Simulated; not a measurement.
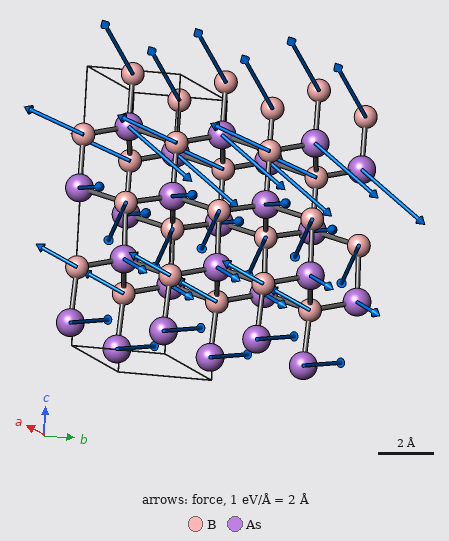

Starting geometry of solid BAs (a generated structure, set up in P1) (coarse preliminary run) with the computed forces as blue arrows. The picture is a ball-and-stick view of the cell of the calculation, reduced to other axes, repeated 2 × 3 × 1 with one cell outlined, seen from a free direction. Lengths and directions refer to the drawn axes.

The calculation used an electronic-structure code, DFT PBE, scalar-relativistic, plane waves, PAW.

Input
```yaml
crystal:
  lattice:
    - [-1.6829409147, 3.0040270099, -0.0006700699]
    - [-3.3637468479, 0.0012326322, -0.0839019691]
    - [-1.4063621222, 1.1584811758, 11.1538647559]
  atoms:
    - { symbol: B, position: [0.8531281934, 0.8455217462, 0.5292208422] }
    - { symbol: B, position: [0.2466066035, 0.2338868648, 0.2827257484] }
    - { symbol: B, position: [0.6310528537, 0.6431365432, 0.035030015] }
    - { symbol: B, position: [0.4304810469, 0.3857017386, 0.7837671758] }
    - { symbol: As, position: [0.5677351903, 0.6033405432, 0.2158784298] }
    - { symbol: As, position: [0.3189172597, 0.356012857, 0.9721249735] }
    - { symbol: As, position: [0.7770911569, 0.7461317196, 0.7166230796] }
    - { symbol: As, position: [0.1749876957, 0.1862679874, 0.4646297356] }
basis:
  ecutwfc: 420
kpoints:
  mp_grid: { grid: [6, 6, 6] }
hamiltonian:
  xc: pbe
scf:
  occupations: { method: gaussian, width: 0.1 }
  lower_state_search: "off"
output:
  forces: true
  stress: true
  eigenvalues: true
relax:
  adjacent_minimum: "off"
  f_tol: 0.025
  max_steps: 60
  cell: { stress_tol: 0.25 }
```

Run as
```bash
dft run input.yaml --threads 1 --pin off --max-ram 2560MiB --backend cpu --events-out ev --progress --plain --runs-dir out
```

Is this structure relaxed? If not, where do the atoms go?

Answer. It isn't relaxed: the largest force vector, on B1, is 2.19 eV/Å. The final displacements follow the starting forces only in part (cosine between the two patterns 0.67). The atom that moves furthest relative to the cell is B1 (0.15 Å roughly along [−2 −1 0]). By element the largest moves are B 0.15 Å, As 0.09 Å. The drawn cell changes as follows: a 3.365 → 3.393 Å (+0.8 %), b 3.442 → 3.393 Å (−1.4 %), c 11.302 → 11.317 Å (+0.1 %), α 93.0° → 90.0°, β 95.7° → 98.6°, γ 119.2° → 120.0°; the volume changes by −1.5 %. Some distances before and after: B2–As5 2.254 → 2.080 Å, B1–As8 2.242 → 2.079 Å, B3–As6 2.187 → 2.081 Å, B4–As7 2.184 → 2.079 Å. Among the angles between lasting bonds that change: As7–B1–As8 117.1° → 109.5°, B1–As7–B4 116.6° → 109.6°, As7–B1–As8 103.9° → 109.5°. The space group (tolerance 0.01 Å) goes from P1 (No. 1) to R3m (No. 160). Over 3 accepted moves (4 points after the start) the energy falls by 75.4 meV per atom. The largest force component goes from 1.7 to 0.0021 eV/Å. The pressure goes from −0.49 to −0.01 GPa. The SCF was repeated once at an unchanged geometry on a basis and grid sized afresh for the cell, which shifted the energy by less than 0.05 meV per atom at most.

Time and hardware: the PBE cell relaxation behind this (8 atoms in its input) took 4.5 min of wall time on one thread of Arm Neoverse V1, with a peak memory of 0.63 GiB. The host was shared, and the program was a development build.
